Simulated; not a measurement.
# Ag(111) / 3 layers Au(111) / Ag(111): resistance against film thickness

Aim: what a thin film of another metal adds to the resistance, first Ag(111) / 3 layers Au(111) / Ag(111).

Method: plane-wave DFT, LDA, PAW files; ballistic transport by layer matching (Landauer), zero bias.

### 1. Set-up

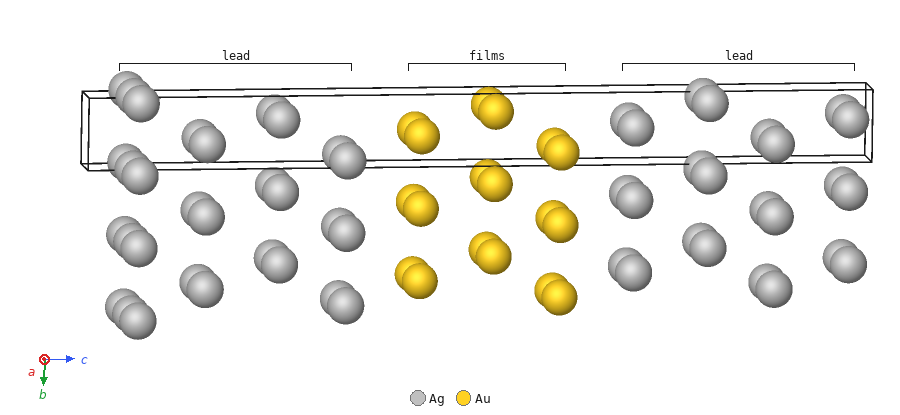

Start, viewed from the side, with the c axis across the page; silver light grey, gold yellow. 2×3×1 cells are drawn. Some periodic images of atoms are drawn too.

The cell holds 11 atoms: 8 Ag and 3 Au. Cell: a = 2.889 Å, b = 2.889 Å, c = 25.963 Å, α = 86.8°, β = 93.2°, γ = 120.0°. It derives from Ag and Au. Regions: lead, 8 atoms (8 Ag); films, 3 atoms (3 Au). The structure is stacked along c, and the current runs across the ab planes.

### 2. With 3 layers

The film is laid into the lead at the lead's in-plane lattice, and the cell closes on the lead's own image. The mesh across the current, 28×28, is finer than the density's, because channels open and close sharply across the zone. Energies from -1 to 1 eV in steps of 0.036 eV cover the slope of the Fermi function at 300 K, so the program can form a conductance.

input.yaml

```yaml
crystal:
  lattice:
    - [2.8893797293, 0.0, 0.0]
    - [-1.4446898646, 2.5022762467, 0.0]
    - [-1.4446898646, 0.8340920822, 25.9096262762]
  atoms:
    - { symbol: Ag, position: [0.0151756252, 0.9848243748, 0.0455268757] }
    - { symbol: Ag, position: [0.378860209, 0.621139791, 0.1365806271] }
    - { symbol: Ag, position: [0.7425447928, 0.2574552072, 0.2276343785] }
    - { symbol: Ag, position: [0.1062293766, 0.8937706234, 0.3186881299] }
    - { symbol: Au, position: [0.4698255568, 0.5301744432, 0.4094766704] }
    - { symbol: Au, position: [0.8333333333, 0.1666666667, 0.5] }
    - { symbol: Au, position: [0.1968411099, 0.8031588901, 0.5905233296] }
    - { symbol: Ag, position: [0.56043729, 0.43956271, 0.6813118701] }
    - { symbol: Ag, position: [0.9241218738, 0.0758781262, 0.7723656215] }
    - { symbol: Ag, position: [0.2878064576, 0.7121935424, 0.8634193729] }
    - { symbol: Ag, position: [0.6514910414, 0.3485089586, 0.9544731243] }
kpoints:
  mp_grid: { grid: [15, 15, 1] }
hamiltonian:
  xc: lda
scf:
  occupations: { method: fermi_dirac, width: 0.1 }
output:
  transmission: { leads: [[0, 1]], kmesh: [28, 28], e_range: [-1.0, 1.0], de: 0.036 }
  write_potential: true
  write_density: true
  volumetric_format: npy
  elf: true
```

Started as:

```
$ dft run input.yaml --threads 4 --pin off --max-ram 8192MiB --backend cpu --events-out ev --progress --plain --runs-dir out
```

Numbers of over 12 decimals in the logs are rounded to 6 here.

Output:

```text
Warning: crystal.symmetry: narrowed to the stabiliser of the k-point mesh — unitary ops 12 → 4; excluded 8 operations that carry a point of the 15×15×1 mesh (shift [0, 0, 0]) off the mesh (the run samples exactly the mesh kpoints.mp_grid names, as under crystal.symmetry.detect: false, and its converged state has the mesh's symmetry, not the crystal's; ε∞, the Born charges and the force constants of a linear response (`dielectric:` by the response, `phonons.method: dfpt`) are averaged over those of the crystal's operations that the state keeps within a tolerance, where `mesh_tensors`, `unaveraged_element` or `gamma_mean_max_change_ev_ang2` stands beside them; [rest of the remark cut]
Engine: dft, aarch64-unknown-linux-gnu
Pseudopotentials: kind: paw
Pseudopotential: Ag, paw, valence charge 19, recommended cutoff 420 eV (normal), Ag.paw
Pseudopotential: Au, paw, valence charge 19, recommended cutoff 420 eV (normal), Au.paw
Functional definition: SPW92
  exchange = slater_x
  correlation = pw_c
Crystal: 11 atoms, lattice volume = 187.327 Å³
Basis set: ecut = 420 eV, 3663 PW (Γ)
Bands: 126, of which v1, the nominal top of the filled ones, is band 105 counted from 1 (104 counted from 0)
Symmetry: 4 space group operations
k-points: 64 of 225
Non-local potential: Ag, projectors of the file, l = 0: 3, l = 1: 2, l = 2: 2, l = 3: 1
Non-local potential: Au, projectors of the file, l = 0: 3, l = 1: 2, l = 2: 2, l = 3: 1
PAW form: soft (Blöchl's): semilocal exchange-correlation on the pseudo side does not see the compensation charge
PAW frozen core: Ag, regenerated for the run's functional, and the local potential with it (the file was generated under x = pbe(κ = 0.804, μ = 0.219515), c = pbe(β = 0.066725))
PAW frozen core: Au, regenerated for the run's functional, and the local potential with it (the file was generated under x = pbe(κ = 0.804, μ = 0.219515), c = pbe(β = 0.066725))
PAW one-centre angular grid: Ag, 590 points (default); XC on 64 Gauss nodes
PAW one-centre angular grid: Au, 590 points (default); XC on 64 Gauss nodes
Initial density: superposition of atomic densities (neutral atoms: chi_scale 0, normalization atom), corrected by the library's trained network
Initial wavefunctions: pseudopotential atomic-orbital guess
Functional: x = slater, c = lda
SCF iter   1: F=—  HF=-98260.099653 eV  |F-HF|=—  |Δ(HF+E_count)|=         —  Δρ=1.28e-2  dr2=8.96e-1  ethr=1.77e-3  ⟨swp⟩=5.0  Hψ=24438  notcnv=0  defer=477
preconditioner: auto → Kerker (q_TF=auto, 2.779 Å⁻¹)  [metal: Δε(μ)=0.009 eV  Ē_g=10.989 eV  σ=0.100 eV  W_gap=0.02  n_scr=82 (ndim 8)  ℏωp=29.8 eV  f_vac=0.000  D(μ)=2.82/eV (n_scr^D=12)]
SCF iter   2: F=—  HF=-98260.028733 eV  |F-HF|=—  |Δ(HF+E_count)|=   7.09e-2  Δρ=4.59e-3  dr2=4.70e-1  ethr=4.29e-4  ⟨swp⟩=1.3  Hψ=9348  notcnv=0  defer=575
SCF iter   3: F=—  HF=-98260.016201 eV  |F-HF|=—  |Δ(HF+E_count)|=   1.25e-2  Δρ=1.43e-3  dr2=1.87e-1  ethr=2.25e-4  ⟨swp⟩=1.0  Hψ=7307  notcnv=0  defer=575
SCF iter   4: F=—  HF=-98260.012637 eV  |F-HF|=—  |Δ(HF+E_count)|=   3.56e-3  Δρ=9.46e-4  dr2=2.71e-2  ethr=8.93e-5  ⟨swp⟩=1.0  Hψ=7307  notcnv=0  defer=575
SCF iter   5: F=—  HF=-98260.011740 eV  |F-HF|=—  |Δ(HF+E_count)|=   8.97e-4  Δρ=4.04e-4  dr2=1.34e-3  ethr=1.30e-5  ⟨swp⟩=1.0  Hψ=7307  notcnv=0  defer=575
SCF iter   6: F=—  HF=-98260.011718 eV  |F-HF|=—  |Δ(HF+E_count)|=   2.15e-5  Δρ=9.57e-5  dr2=2.82e-5  ethr=6.42e-7  ⟨swp⟩=1.0  Hψ=7308  notcnv=0  defer=575
SCF iter   7: F=—  HF=-98260.011791 eV  |F-HF|=—  |Δ(HF+E_count)|=   7.28e-5  Δρ=2.89e-5  dr2=3.56e-6  ethr=1.35e-8  ⟨swp⟩=2.6  Hψ=14307  notcnv=0  defer=702
SCF iter   8: F=—  HF=-98260.011790 eV  |F-HF|=—  |Δ(HF+E_count)|=   4.11e-7  Δρ=1.19e-5  dr2=9.45e-7  ethr=1.71e-9  ⟨swp⟩=2.5  Hψ=12364  notcnv=0  defer=702
SCF iter   9: F=—  HF=-98260.011790 eV  |F-HF|=—  |Δ(HF+E_count)|=   1.39e-7  Δρ=3.31e-6  dr2=2.03e-7  ethr=4.52e-10  ⟨swp⟩=2.4  Hψ=11891  notcnv=0  defer=702
SCF iter  10: F=-98260.011790 eV  HF=-98260.011790 eV  |F-HF|=1.41e-8  |Δ(HF+E_count)|=   2.09e-8  Δρ=1.18e-6  dr2=1.54e-8  ethr=4.78e-11  ⟨swp⟩=8.6  Hψ=28210  notcnv=0
SCF 1 converged in 10 iterations: F = -98260.011790 eV  dr2 = 1.54e-8
  greatest PAW one-centre occupation: 1.003 electrons in one spin orbital (limit 2), on the Au atom at site 6 (counted from 0), in its partial waves of l = 0
transmission: 721 of 7174 steps passed
transmission: 1435 of 7174 steps passed
[...]
transmission: 7174 of 7174 steps passed
SCF converged after 10 iterations
Free energy (F): -98260.011790 eV
Harris-Foulkes:  -98260.011790 eV  (|F-HF|=1.41e-8)
Internal energy: -98259.918033 eV  (E = F + TS)
E sigma→0 (E₀):  -98259.964911 eV
Entropy (-TS):   -0.093758 eV (-8.523 meV/atom)
Fermi energy:    17.923558 eV
--- Per-component energies (eV) ---
  E_band       = -2561.053637
  E_kinetic    = 6033.066413
  E_local      = -22696.274322  (includes V_loc(G=0)·N_el)
  E_nonlocal   = 935.272925
  E_hartree    = 10137.027771
  E_xc         = -2149.706186
  E_vxc        = -2702.031063  (∫ρ·V_xc dr)
  E_paw        = -58431.626696  (= ΣΔE_a)
  E_vpaw       = -4405.153376  (= ΣTr[D̂ρ^β])
  E_aug_tail   = 0.006228  (compensation charges beyond the density's cutoff)
  E_ewald      = -32095.050779
  E_core_change = 7.366613  (= ΣΔE_core)
  E_smearing   = -0.093758  (= −TS)
  E_closure    = 0.000000  (closes the sum)
  Σ components = -98260.011790   (vs F -98260.011790, Δ=0.00e0)
--- Band table (eV; the first three rows and the last of 64) ---
  k-point 0: bands = [... 101 lower, 14.9031, 14.9388, 14.9437, 15.1483, 15.1496, 15.6986, 15.7003, 16.7655, ... 17 higher]
  k-point 1: bands = [... 101 lower, 14.9207, 14.9379, 15.0280, 15.1554, 15.6623, 15.7085, 15.8480, 17.3036, ... 17 higher]
  k-point 2: bands = [... 101 lower, 14.9362, 14.9493, 15.1750, 15.4253, 15.7302, 16.3666, 16.5313, 18.1271, ... 17 higher]
  k-point 63: bands = [... 101 lower, 17.6463, 17.8974, 18.0954, 18.4334, 18.8774, 19.1746, 19.7057, 19.8860, ... 17 higher]
--- Transmission ---
  basis      : 61 plane waves across, 34 finite elements along
  points     : 211, standing for a mesh of 28 x 28
  filling    : by the input's occupations and mesh, since the crystals that have channels conduct as metals do. If one of these is a semiconductor, that mesh has misplaced its level
  energies   : 56 from -1.000000 to 0.980000 eV about the Fermi level, 0.036000 eV apart; the leads are filled to 0.000000 eV, and channels, transmission and decay are at 0.008000 eV
  crystal 0  : Ag1, at the sites [0, 1], period 2.3592 Å, over 18.87 Å; its Hamiltonian steps by up to 2.4 meV
    offset         : up to 0.0000 Å between an atom of the period and one for which it stands
    filled         : 29.3 meV over the level at which it is neutral
    channels       : 7.844388e-1 a spin
    conductance    : 8.4318e14 S/m² at 300 K; may be off by some 0.0 % by where its bands' edges are placed, 3.7 % from the k-mesh, 0.0 % from the distance to neutral
    slowest decay  : 0.0412 /Å at (-0.0714, 0.0714)
  junction   : crystal 0 to crystal 0, 0.70 to 24.25 Å
    transmission   : 7.417022e-1 a spin
    conductance    : 7.9531e14 S/m² at 300 K (8.2359e14 on every other point, 7.9545e14 on every other energy)
    error estimate : 0.0 % from the energy spacing and 0.0 % from band edges of the leads and from resonances (wavevectors taken as independent; lower de), 4.0 % from the k-mesh, 0.1 % from the steps of its leads' Hamiltonians or their offsets (lay more layers), 0.1 % from the distance to neutral
    resistance     : 7.1381e-5 Ω µm² beyond half of each lead's own
```

Wall time 3.2 min (4 threads of Arm Neoverse V2, shared host); peak memory 1.3 GiB.

Reading the cycles: dr2 is the Hartree energy of the density residual (eV), the measure of convergence; HF is the Harris–Foulkes estimate of the energy, which meets the free energy F at convergence.

This step gave:

- free energy: -98260.0118 eV
- energy at zero smearing: -98259.9649 eV
- Fermi energy: 17.92 eV
- cell area: 7.230 Å²
- step of the lead's potential: 2.4 meV
- ballistic conductance of the lead: 8.43e14 S/m²
- estimated errors of the lead's conductance: 0, 3.7, 0 % (band edges, k-mesh, distance from neutral)
- lead conductance per cell: 0.7868 G₀
- conductance of the junction: 7.95e14 S/m²
- junction conductance per cell: 0.7421 G₀
- estimated errors of the junction's conductance: 0, 0, 4, 0.1, 0.1 % (energy step, band edges, k-mesh, leads' steps, distance from neutral)
- area resistance that the stack adds (contact term taken off, spin by spin): 0.07138 fΩ m²

Per spin. Transmission, zone mean against energy, zero at the Fermi level:

```csv
energy (eV),"transmission, zone mean"
-1.000,0.613
-0.784,0.651
-0.604,0.662
-0.388,0.715
-0.208,0.741
0.008,0.742
0.188,0.800
0.404,0.795
0.584,0.791
0.800,0.776
```

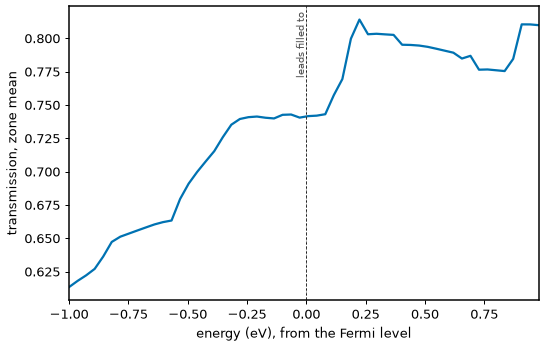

Transmission, zone mean against energy.

Per spin. Table of open channels, zone mean, lead by energy, zero at the Fermi level:

```csv
energy (eV),"open channels, zone mean, lead"
-1.000,0.690
-0.784,0.698
-0.604,0.705
-0.388,0.800
-0.208,0.792
0.008,0.784
0.188,0.861
0.404,0.838
0.584,0.838
0.800,0.823
```

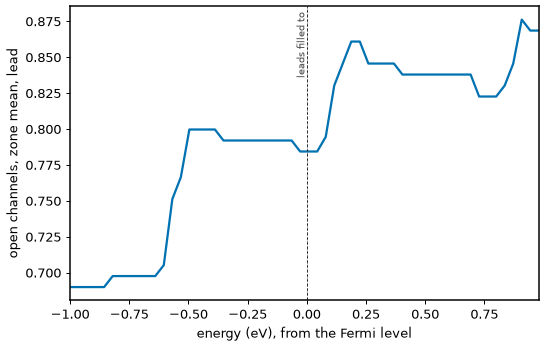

Open channels, zone mean, lead against energy.

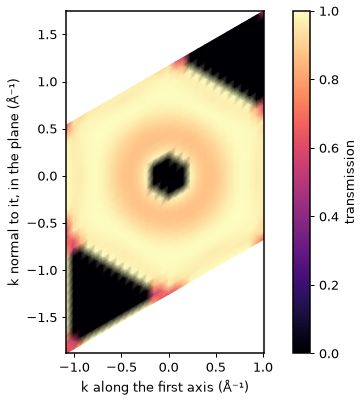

Transmission over k1 and k2. At 0.0080 eV from the Fermi level.

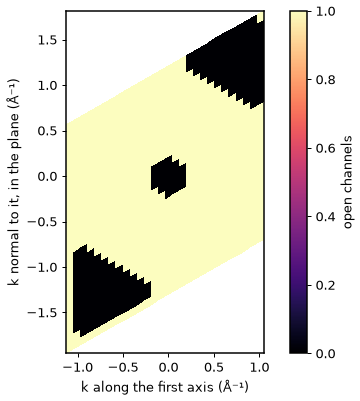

Open channels over k1 and k2. At 0.0080 eV from the Fermi level.

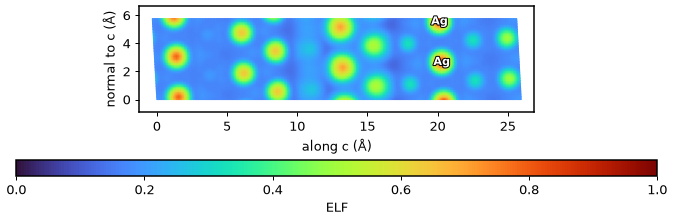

ELF in the ca plane at fractional y = 0.076, with atoms of Ag within 0.2 Å of it. It is the smooth field of the valence electrons, not physical close to the nuclei.

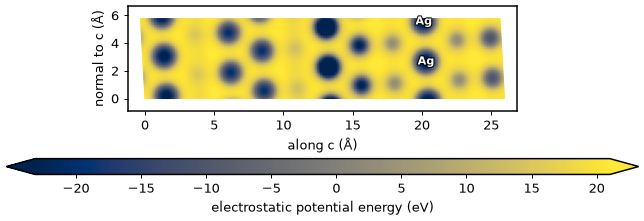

Electrostatic potential energy in the ca plane at fractional y = 0.076, with atoms of Ag within 0.2 Å of it. With pseudopotentials it is smooth inside the atoms' cores, unlike the true potential.

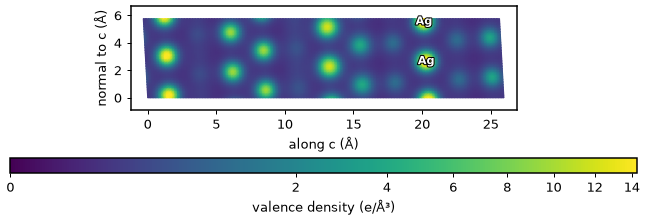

Valence density in the ca plane at fractional y = 0.076, with atoms of Ag within 0.2 Å of it. It is the smooth field of the valence electrons, not physical close to the nuclei. The colour scale is stretched toward low values.

The lead's potential steps by 2.4 meV from period to period, small in itself. The program estimates the junction's conductance to 4 % from the k-mesh, 0.1 % from the leads' distance from neutral and 0.1 % from their steps.

By hand: 1/G − 1/G_lead = 1/0.7953 − 1/0.8432 = 0.0714 fΩ m² with G in 10¹⁵ S/m².

### 3. With 5 layers, film layers 5

The stack now holds 5 film layers; the k-mesh follows the cell, and the energies span -0.27 to 0.27 eV.

System of this step: Ag(111) / 5 layers Au(111) / Ag(111). The cell holds 13 atoms: 8 Ag and 5 Au. Its edges and angles: a = 2.889 Å, b = 2.889 Å, c = 30.646 Å, α = 92.7°, β = 87.3°, γ = 120.0°. It derives from Ag and Au. Regions: lead, 8 atoms (8 Ag); films, 5 atoms (5 Au). The structure is stacked along c, and the current runs across the ab planes.

input.yaml

```yaml
crystal:
  lattice:
    - [2.8893797293, 0.0, 0.0]
    - [-1.4446898646, 2.5022762467, 0.0]
    - [1.4446898646, -0.8340920822, 30.6004775538]
  atoms:
    - { symbol: Ag, position: [0.987150698, 0.012849302, 0.0385479061] }
    - { symbol: Ag, position: [0.2947854272, 0.7052145728, 0.1156437183] }
    - { symbol: Ag, position: [0.6024201565, 0.3975798435, 0.1927395304] }
    - { symbol: Ag, position: [0.9100548858, 0.0899451142, 0.2698353426] }
    - { symbol: Au, position: [0.217764467, 0.782235533, 0.346706599] }
    - { symbol: Au, position: [0.5255489002, 0.4744510998, 0.4233532995] }
    - { symbol: Au, position: [0.8333333333, 0.1666666667, 0.5] }
    - { symbol: Au, position: [0.1411177665, 0.8588822335, 0.5766467005] }
    - { symbol: Au, position: [0.4489021997, 0.5510978003, 0.653293401] }
    - { symbol: Ag, position: [0.7566117809, 0.2433882191, 0.7301646574] }
    - { symbol: Ag, position: [0.0642465101, 0.9357534899, 0.8072604696] }
    - { symbol: Ag, position: [0.3718812394, 0.6281187606, 0.8843562817] }
    - { symbol: Ag, position: [0.6795159687, 0.3204840313, 0.9614520939] }
kpoints:
  mp_grid: { grid: [15, 15, 1] }
hamiltonian:
  xc: lda
scf:
  occupations: { method: fermi_dirac, width: 0.1 }
output:
  transmission:
    leads: [[0, 1]]
    kmesh: [28, 28]
    e_range: [-0.27, 0.27]
    de: 0.036
  write_potential: true
  write_density: true
  volumetric_format: npy
```

Output:

```text
[...]
Crystal: 13 atoms, lattice volume = 221.242 Å³
Basis set: ecut = 420 eV, 4315 PW (Γ)
Bands: 149, of which v1, the nominal top of the filled ones, is band 124 counted from 1 (123 counted from 0)
Symmetry: 4 space group operations
k-points: 64 of 225
[...]
--- Transmission ---
  basis      : 61 plane waves across, 40 finite elements along
  points     : 211, standing for a mesh of 28 x 28
[...]
filled         : 36.7 meV over the level at which it is neutral
    channels       : 7.844388e-1 a spin
[...]
slowest decay  : 0.0466 /Å at (-0.0714, 0.0714)
  junction   : crystal 0 to crystal 0, 0.70 to 28.94 Å
    transmission   : 7.446841e-1 a spin
[...]
resistance     : 6.7035e-5 Ω µm² beyond half of each lead's own
[key lines of the parts left out:]
SCF converged after 10 iterations
Free energy (F): -123989.908320 eV
Fermi energy:    18.316818 eV
```

The job ended after 1.7 min (4 threads; peak memory 1.8 GiB).

This step gave:

* free energy: -123989.9083 eV
* energy at zero smearing: -123989.8477 eV
* Fermi energy: 18.32 eV
* step of the lead's potential: 2.8 meV
* estimated errors of the lead's conductance: 0, 3.6, 0 % (band edges, k-mesh, distance from neutral)
* lead conductance per cell: 0.7870 G₀
* conductance of the junction: 7.98e14 S/m²
* junction conductance per cell: 0.7449 G₀
* estimated errors of the junction's conductance: 0, 0, 4, 0.1, 0 % (energy step, band edges, k-mesh, leads' steps, distance from neutral)
* area resistance that the stack adds (contact term taken off, spin by spin): 0.06703 fΩ m²

Per spin. Transmission, zone mean against energy, zero at the Fermi level:

```csv
energy (eV),"transmission, zone mean"
-0.270,0.750
-0.234,0.751
-0.198,0.751
-0.162,0.749
-0.126,0.749
-0.090,0.748
-0.054,0.743
-0.018,0.744
0.018,0.745
0.054,0.746
0.090,0.750
0.126,0.755
0.162,0.775
0.198,0.807
0.234,0.803
0.270,0.804
```

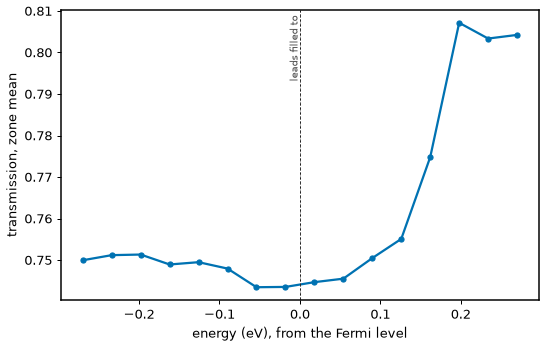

Transmission, zone mean, plotted against energy.

The conductance of the junction is 8.0e14 S/m², 0.37 % over the 8.0e14 S/m² of the last finished run, within the error estimates, leads' steps apart, of 4 and 4 %.

(Part 1 of 2 ends here.)

[Logs are printed without paths, hosts, clocks, repeated set-up lines and the standing remarks that a program may print on its own settings, such as how far it seeks lower states.]

[Hosts, paths, dates, database ids (printed as entryN), source tags and the programs' standing remarks are cut or masked in the printed files.]
